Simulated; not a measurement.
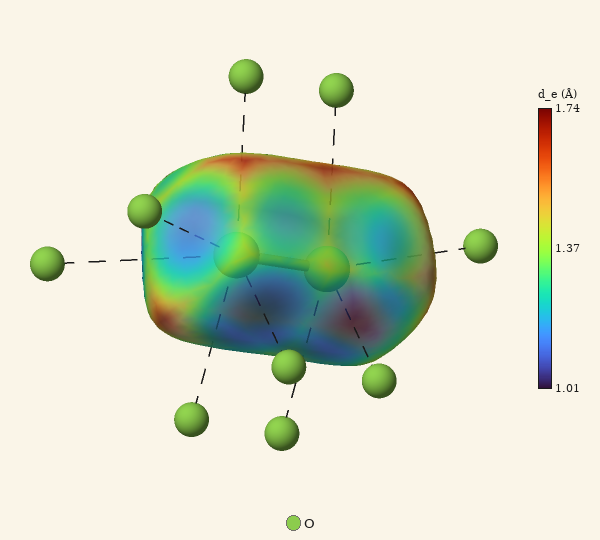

Hirshfeld surface computed for the O2 molecule in O (P-1, No. 2), coloured by d_e. Dashed lines lead to the closest neighbours outside.

The surface is where the fragment's share of the procrystal density (the sum of the densities of spherically averaged neutral Hartree-Fock atoms) equals one half. d_i and d_e are the distances from the surface to the nearest nucleus inside and outside. Van der Waals radii (Alvarez): O 1.50 Å.

Source of the atomic positions: the geometry relaxed (final pressure about 68 GPa) with the program, DFT, PAW plane waves, r2scan; the starting structure was generated, so it need not be a known form of this composition.

```cif
data_structure
_symmetry_space_group_name_H-M 'P-1'
_symmetry_Int_Tables_number 2
_cell_length_a 2.3768
_cell_length_b 3.4450
_cell_length_c 3.9085
_cell_angle_alpha 115.844
_cell_angle_beta 106.006
_cell_angle_gamma 90.638
_cell_volume 27.36
loop_
_atom_site_label
_atom_site_type_symbol
_atom_site_symmetry_multiplicity
_atom_site_Wyckoff_symbol
_atom_site_fract_x
_atom_site_fract_y
_atom_site_fract_z
_atom_site_occupancy
O1 O 2 i 0.11771 0.81581 0.70246 1
O2 O 2 i 0.19331 0.19926 0.86482 1
```

**Which contact with the surroundings is the closest relative to the atoms' sizes?**

O···O at 2.01 Å, 67 % of the sum of the van der Waals radii.

**How is the surface shared among contacts (both directions of a pair summed)?**

O···O 100 %.

**Give the size and shape of the surface.**

It encloses about 12.0 Å³, has an area of about 27 Å² and a globularity of 0.93 (1 for a sphere).

Run time: the run behind this (4 atoms in its input) took 94 s on 2 threads of AMD EPYC 9R45 (Zen 5). Launch command: `dft run input.yaml --threads 2 --pin off --max-ram 3584MiB --backend cpu --events-out ev --progress --plain --runs-dir out`. The host was shared, and the program was a development build.
